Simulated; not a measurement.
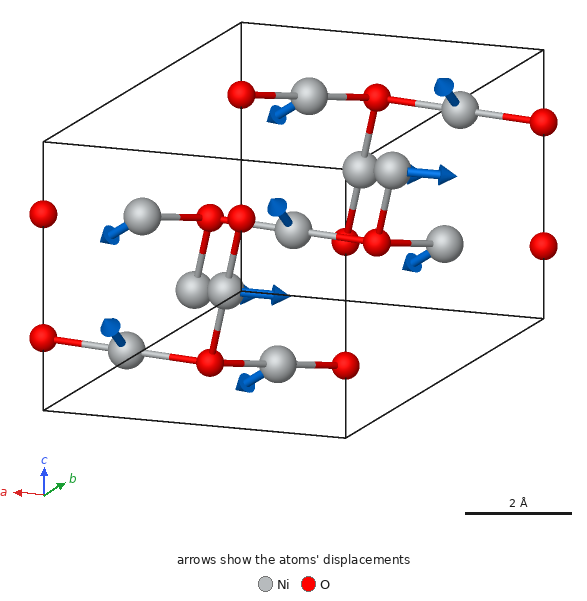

The lowest optical mode of solid Ni3O2 (a generated structure), space group R-3m (No. 166), at the zone centre. Displacements are drawn as blue arrows; their common scale and sign are arbitrary. Style: ball-and-stick. Shown: the conventional cell (3 times the calculation's cell), from a free direction. Lengths and directions refer to the drawn axes.

The calculation used DFT PBE, scalar-relativistic, plane waves, PAW. Set-up: plane-wave cutoff 420 eV; k-point mesh 12 × 12 × 12; occupations fermi dirac; smearing width 0.15 eV; no spin polarisation.

The frequencies depend somewhat on the k-mesh and the smearing.

Is this crystal at a minimum with respect to the drawn distortion?

Yes: this softest mode has a real frequency, and so have all others here. That speaks for this wave vector alone: the rest of the zone isn't judged here. This is the A₁u mode at 148 cm⁻¹, the lowest optical level, silent by symmetry (neither infrared- nor Raman-active). The O atoms stay at rest; atoms of one kind move against one another, with no net shift of their sublattice; the Ni–O bond lengths don't change to first order, so for these it is a bending, tilting or sliding motion.

The PBE phonon run behind this took 6.4 min of wall time on 2 threads of AMD EPYC 9R45 (Zen 5), with a peak memory of 4.8 GiB. The command was `dft run input.yaml --threads 2 --pin off --max-ram 7168MiB --backend cpu --events-out ev --progress --plain --runs-dir out`. The host was shared with other jobs. The program was a development build.
